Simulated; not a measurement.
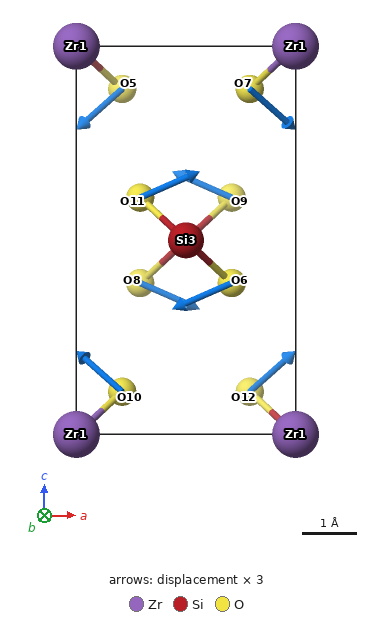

A relaxation of solid ZrSi₃O₈ (a generated structure, set up in P222) (coarse preliminary run). The starting structure is drawn; blue arrows show the displacements (the part carried along by the change of the cell is left out), 3 times their true length.

The picture is a ball-and-stick view of the cell of the calculation, seen along the b axis.

Method: DFT PBE, scalar-relativistic, plane waves, PAW. Set-up: plane-wave cutoff 420 eV; k-point mesh 4 × 4 × 4; occupations gaussian; smearing width 0.1 eV; no spin polarisation; cell and atoms relaxed; force threshold 0.04 eV/Å; at most 70 steps.

Which element moves most?

Oxygen: up to 0.45 Å, against 0.00 Å for silicon.

What did the optimiser do to the structure, and how much energy did it gain?

The largest moves relative to the cell, 0.45 Å, are those of O atoms. Si and Zr stay in place. The volume changes by +27.5 %, with a 4.116 → 5.742 Å (+39.5 %), b 4.500 → 5.052 Å (+12.3 %), c 7.290 → 5.933 Å (−18.6 %). Among the contacts that change: O–Zr 1.627 → 1.973 Å, Si–Zr 2.250 → 2.526 Å, Si–Si 2.250 → 2.526 Å, O–Si 1.627 → 1.731 Å. Among the angles between lasting bonds that change: O–Zr–O 92.5° → 81.5°, O–Si–O 92.5° → 102.6°, O–Zr–O 116.2° → 124.8°. The space group stays P222 (No. 16). The energy falls by 13.306 eV per cell of the calculation in 18 accepted moves (23 points after the start). Largest force component: 14 eV/Å at the start, 0.0046 eV/Å at the end. The pressure goes from 71.28 to −0.01 GPa. At 5 points the geometry stayed and the basis and grid were re-selected for the new cell (energy shift of 0.374 eV per cell of the calculation at most each time).

Limits of the set-up: without a dispersion correction the spacing of layers or molecules that only dispersion holds together is unreliable.

Run time: the PBE cell relaxation behind this (12 atoms in its input) took 8 min (wall time) on one thread of Arm Neoverse V2, with a peak memory of 0.53 GiB. Command: `dft run input.yaml --threads 1 --pin off --max-ram 2560MiB --backend cpu --events-out ev --progress --plain --runs-dir out`. The host was shared with other jobs. The program was a development build.
